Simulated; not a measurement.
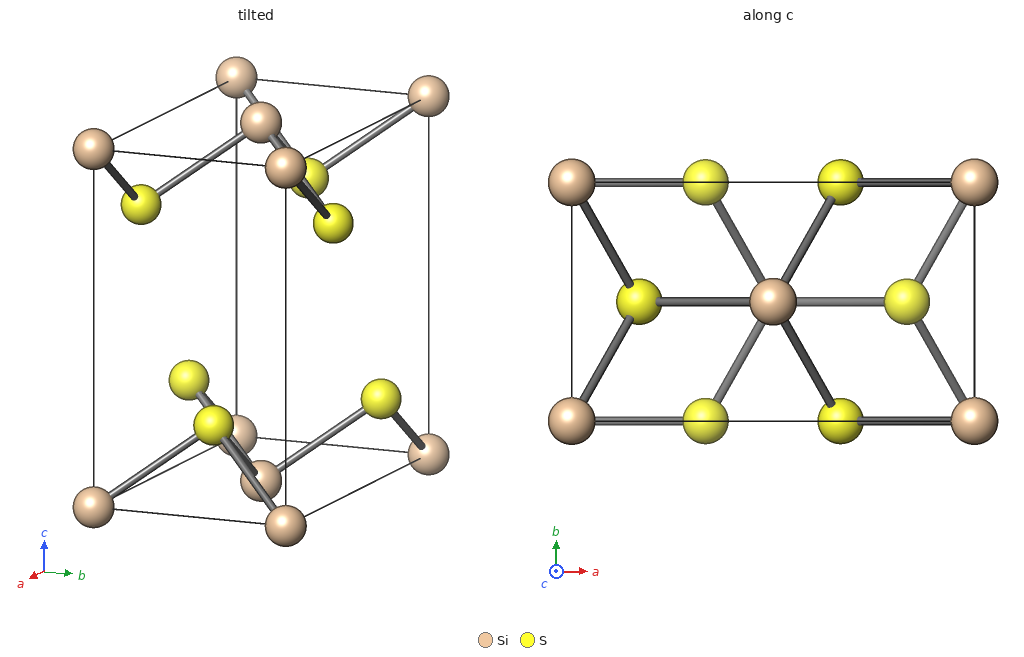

An orthographic ball-and-stick view of the structure, slightly off an axis and along the c axis. Thin lines show the conventional unit cell, with boundary atoms drawn in all their periodic places.

SiS₂, space group C2/m (No. 12), a = 5.683 Å, b = 3.368 Å, c = 5.893 Å, α = 90.00°, β = 90.00°, γ = 90.00°. It derives from a structure type filled with these elements by a generator (whether the compound takes this form wasn't checked). The cell was then strained or its atoms displaced on purpose. A calculation with the program used it as input.

This one geometry was computed with an electronic-structure code (DFT, plane waves, PAW) at three levels of theory: PBE, r2SCAN and HSE06.

> Which level gives the highest pressure at this volume, and what does that say about its equilibrium volume?

Highest: PBE (0.4 GPa), which points to the largest equilibrium volume. Lowest, with the smallest volume: HSE06 (-2.7 GPa). Levels within 0.5 GPa of each other can't be told apart.

> How does the band gap change with the level of theory?

PBE: a gap of 1.11 eV, indirect; r2SCAN: a gap of 1.44 eV, indirect; HSE06: a gap of 2.01 eV, indirect.

> Collect the results in a table.

| level | cutoff (eV) | k-mesh of the run's cell | gap (eV) | pressure (GPa) |
| --- | --- | --- | --- | --- |
| PBE | 420 | 12×12×4 | 1.11 | 0.4 |
| r2SCAN | 500 | 12×12×4 | 1.44 | -1.4 |
| HSE06 | 420 | 6×6×4 | 2.01 | -2.7 |

Gaps are taken on the k-mesh, the band path or extra points of each run.

Wall time of the runs with 3 atoms in the input: PBE single point, 2.1 s; r2SCAN single point, 5.1 s; HSE06 single point, 32 s. They ran on 4 threads of Arm Neoverse V1. Launch command: `dft run input.yaml --threads 4 --pin off --max-ram 3686MiB --backend cpu --events-out ev --progress --plain --runs-dir out`. Each time covers all that its run computed. The hosts were shared with other jobs. The program was a development build.
